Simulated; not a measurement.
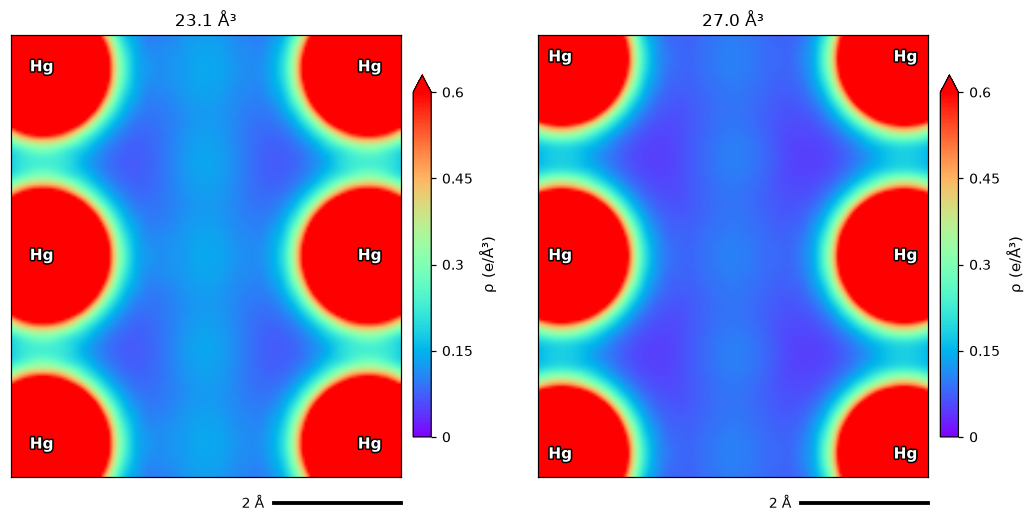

Hg. The valence electron density of cells scaled evenly to different volumes (given per atom above each panel), on the (100) plane of each (indices in the axes of the cell below), at one length scale and on one colour scale.

A generated structure, not necessarily the stable one.

The calculation used DFT, PBEsol, plane waves (420 eV) with PAW, scalar-relativistic.

Core electrons are frozen (PAW), and the valence fields are smoothed inside the atomic spheres.

The largest cell:

```
Hg
1.0
     5.45852    0.00000    0.00000
    -2.72926    4.72721    0.00000
     0.00000    0.00000    3.13914
Hg
3
Direct
  0.00000 0.00000 0.00000
  0.33333 0.66667 0.50000
  0.66667 0.33333 0.50000
```

| volume (Å³/atom) | Hg–Hg contact in the plane (Å) | ρ at its midpoint (e/Å³) | pressure (GPa) | 
| --- | --- | --- | --- |
| 23.14 | 2.982 | 0.233 | 1.7 | 
| 26.04 | 3.101 | ? | ? | 
| 27.00 | 3.139 | 0.182 | −2.5 | 

**Estimate the missing row, and compare with the calculation.**

Over the known rows ln ρ falls by 1.57 per Å of Hg–Hg distance (the line through the two), which gives 0.193 e/Å³ at 3.101 Å; the calculation gives 0.194 e/Å³. For the pressure, a straight line in volume between the neighbouring rows gives −1.5 GPa; the calculation gives −2.0, lower because pressure rises ever faster on compression.

Time and hardware: 3 timed runs behind this (PBEsol equation of state; inputs of 3 atoms) needed 3.9 to 4.8 s of wall time each, on 2 threads of Arm Neoverse V2. The hosts were shared with other jobs. The program was a development build.
